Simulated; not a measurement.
System: rocksalt KI, space group Fm-3m (No. 225), 2 atoms in the primitive cell, relaxed with r2SCAN; cubic a = 7.089 Å. Run without spin-orbit coupling: PBE, built-in PAW set, 6×6×6 k mesh, 420 eV cutoff, Fermi-Dirac smearing of 0.02 eV. Run with it: PBE, built-in PAW set, 6×6×6 k mesh, 420 eV cutoff, fixed occupations. Neither carries moments.

Without spin-orbit coupling the direct gaps are 3.94 eV at Γ and 5.85 eV at L.

Question: What does spin-orbit coupling change near the gap?

Answer: The threefold valence top at Γ (six states with spin) splits into a fourfold level on top and a twofold one 1.02 eV below it, the split-off level. The vertical gap goes from 3.94 to 3.62 eV at Γ and from 5.85 to 5.55 eV at L. A third of the splitting is 0.34 eV, which accounts for the change at Γ: the fourfold level rises by about that much. The smallest gap over all k points computed narrows from 3.94 eV (valence top at Γ, conduction bottom at Γ) to 3.62 eV.

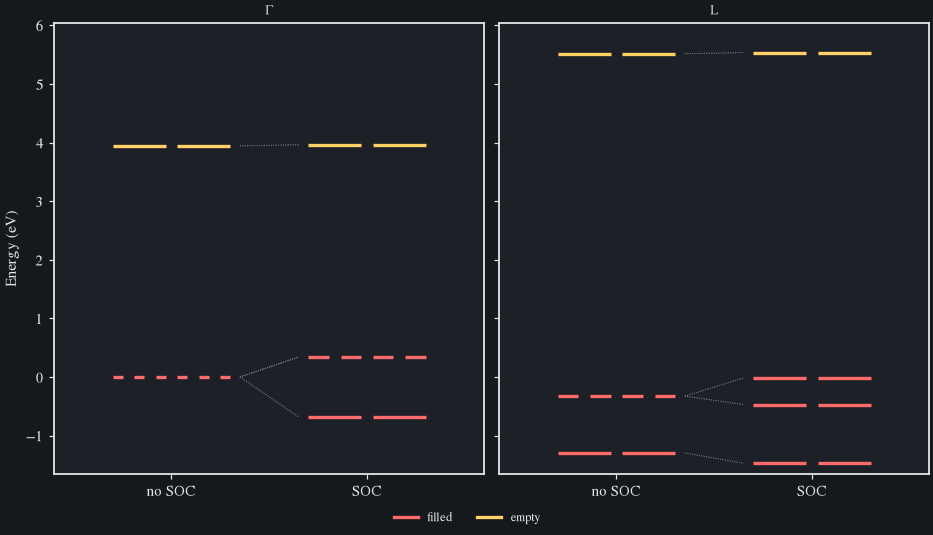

Levels at Γ and L, each bar one state with spin counted. Zero is the valence top without spin-orbit coupling, and the two sets are aligned on the mean of the six top valence states at Γ.

LDA, GGA and most meta-GGA functionals understate gaps.

Of two timed runs behind this (inputs of 2 atoms), the shorter took 2.4 s of wall time and the longer 7.8 s, on 2 threads of Arm Neoverse V1. Among them: PBE band structure, 2.4 s. Launch command: `dft run input.yaml --threads 2 --pin off --max-ram 2211MiB --backend cpu --events-out ev --progress --plain --runs-dir out`. The hosts were shared, so the times are rough. The program was a development build.
